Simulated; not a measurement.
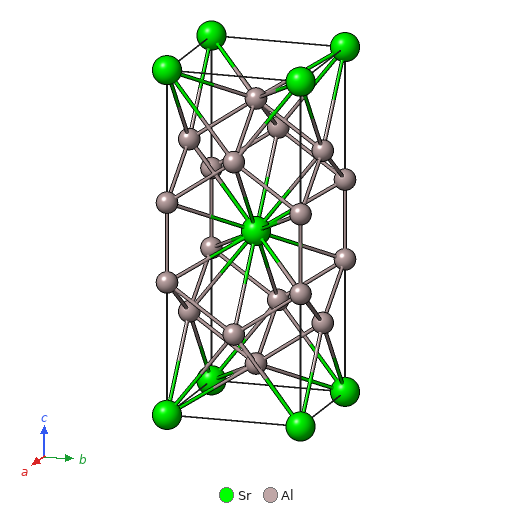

System: SrAl₄, space group I4/mmm (No. 139) (cell built by us, not taken from a database). The picture shows the conventional cell.

Starting cell:
```
CELL_PARAMETERS angstrom
-2.20562 2.20562 5.59460
2.20562 -2.20562 5.59460
2.20562 2.20562 -5.59460
ATOMIC_POSITIONS crystal
Sr 0.00000 0.00000 0.00000
Al 0.75000 0.25000 0.50000
Al 0.25000 0.75000 0.50000
Al 0.38435 0.38435 0.00000
Al 0.61565 0.61565 0.00000
```

Method: plane-wave density functional theory, PAW datasets, Gaussian smearing 0.15 eV: harmonic lattice thermodynamics at fixed volume from displacements in the supercell given; kB is Boltzmann's constant. Level: PBEsol, no spin polarisation.

- PAW set: soft_2
- wave cutoff: 420 eV
- k mesh of unit cell: 12×12×12
- supercell: (2, 2, 2)

Describe the result: the phonon free energy, phonon entropy and phonon heat capacity against temperature. The temperature takes the values 100, 200, 300, 400, 500, 600, 700, 800, 900, 1000 K.

The phonon free energy falls from 34 meV/atom at temperature 100 K to −352 meV/atom at 1000 K. The phonon entropy rises from 1.116 kB/atom at temperature 100 K to 7.107 kB/atom at 1000 K. The phonon heat capacity rises from 1.626 kB/atom at temperature 100 K to 2.974 kB/atom at 1000 K. The zero point phonon energy is 37.6 meV/atom.

```
temperature (K)  phonon free energy (meV/atom)  phonon entropy (kB/atom)  phonon heat capacity (kB/atom)
            100                             34                     1.116                           1.626
            200                             18                     2.559                           2.468
            300                             -9                     3.620                           2.737
            400                            -44                     4.425                           2.846
            500                            -85                     5.066                           2.900
            600                           -131                     5.598                           2.930
            700                           -181                     6.051                           2.948
            800                           -235                     6.445                           2.960
            900                           -292                     6.794                           2.968
           1000                           -352                     7.107                           2.974
```

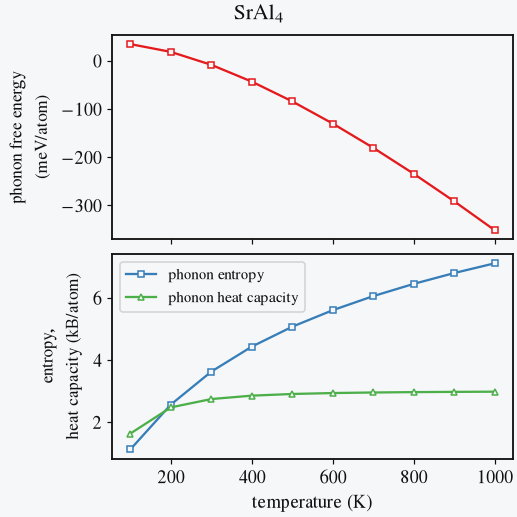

Keep in mind: a metal or a gap under 0.1 eV, low and unstable modes depend on mesh and smearing.

Timing: the PBEsol phonon run behind this needed 18 min (wall time) on 4 threads of Arm Neoverse V2, with a peak memory of 6.3 GiB. Command: `dft run input.yaml --threads 4 --pin off --max-ram 7168MiB --backend cpu --events-out ev --progress --plain --runs-dir out`. The host was shared, so the time is rough. The program was a development build.
